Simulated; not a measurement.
## Electronic structure of WS3 in real space

Input file:

```
crystal:
  lattice:
    - [4.681009413, 0.0, 0.0]
    - [0.0, 4.681009413, 0.0]
    - [0.0, 0.0, 4.681009413]
  atoms:
    - { symbol: W, position: [0.0, 0.0, 0.0] }
    - { symbol: S, position: [0.0, 0.5, 0.0] }
    - { symbol: S, position: [0.5, 0.0, 0.0] }
    - { symbol: S, position: [0.0, 0.0, 0.5] }
basis:
  ecutwfc: 420
kpoints:
  mp_grid: { grid: [10, 10, 10] }
hamiltonian:
  xc: pbe
scf:
  occupations: { method: gaussian, width: 0.1 }
output:
  forces: true
  stress: true
  eigenvalues: true
  write_density: true
  write_potential: true
  elf: true
  volumetric_format: npy
relax:
  adjacent_minimum: "off"
  f_tol: 0.01
  max_steps: 80
  cell: { stress_tol: 0.05 }
```

Run with:

```sh
dft run input.yaml --threads 1 --pin off --max-ram 2048MiB --backend cpu --events-out ev --progress --plain --runs-dir out
```

Below, planes, directions and counts refer to the conventional cell (a = 4.68 Å, b = 4.68 Å, c = 4.68 Å, α = 90.00°, β = 90.00°, γ = 90.00°).

The fields are those of the run's last geometry, not of the input's.

Space group Pm-3m; a structure generated by program, which may or may not match a known phase.

All numbers below come from DFT PBE, scalar-relativistic, plane waves, PAW.

Core electrons are frozen (PAW), and the valence fields are smoothed inside the atomic spheres.

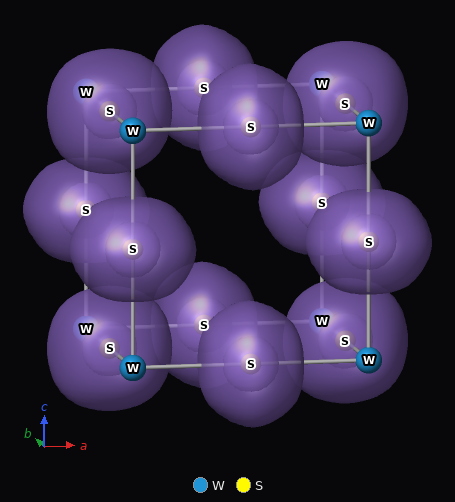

Figure 1. Isosurface of the ELF at 0.7 (purple), seen slightly off an axis. Only the valence region is drawn (cores and ρ < 0.01 e/Å³ removed). Sticks mark near contacts.

Q: Identify the bonds, lone pairs and shells in this picture.

A: At this value the surface marks out three regions wrapped around S (the valence shell of each), counted in one cell of 4 atoms. Regions shared between cells count once.


W–S (2.34 Å): the ELF peaks at about 0.85 in the valence shell of S, 0.8 Å from its nucleus, and is about 0.40 at the midpoint.

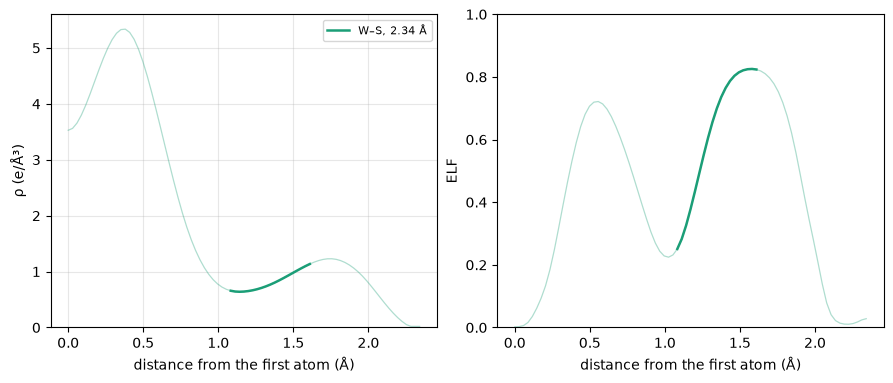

Figure 2. Valence pseudo-density and ELF along straight lines between neighbouring atoms. Thin, pale parts lie inside the atomic spheres.

Q: What can be read from the curves?

A: W–S (2.34 Å): the density is about 0.64 e/Å³ at the midpoint; the ELF peaks at about 0.85 in the valence shell of S, 0.8 Å from its nucleus, and is about 0.40 at the midpoint.

Q: Does the calculation make it a metal, or give it a gap?

A: It has no gap at the Fermi level in this calculation; for some compounds with open d or f shells that is a failure of the functional, or of the magnetic order tried, and not a property.

Timing: the PBE cell relaxation behind this (4 atoms in its input) took 15 s of wall time on one thread of Intel Xeon Platinum 8375C (Ice Lake), with a peak memory of 0.45 GiB. The host was shared with other jobs. The program was a development build.
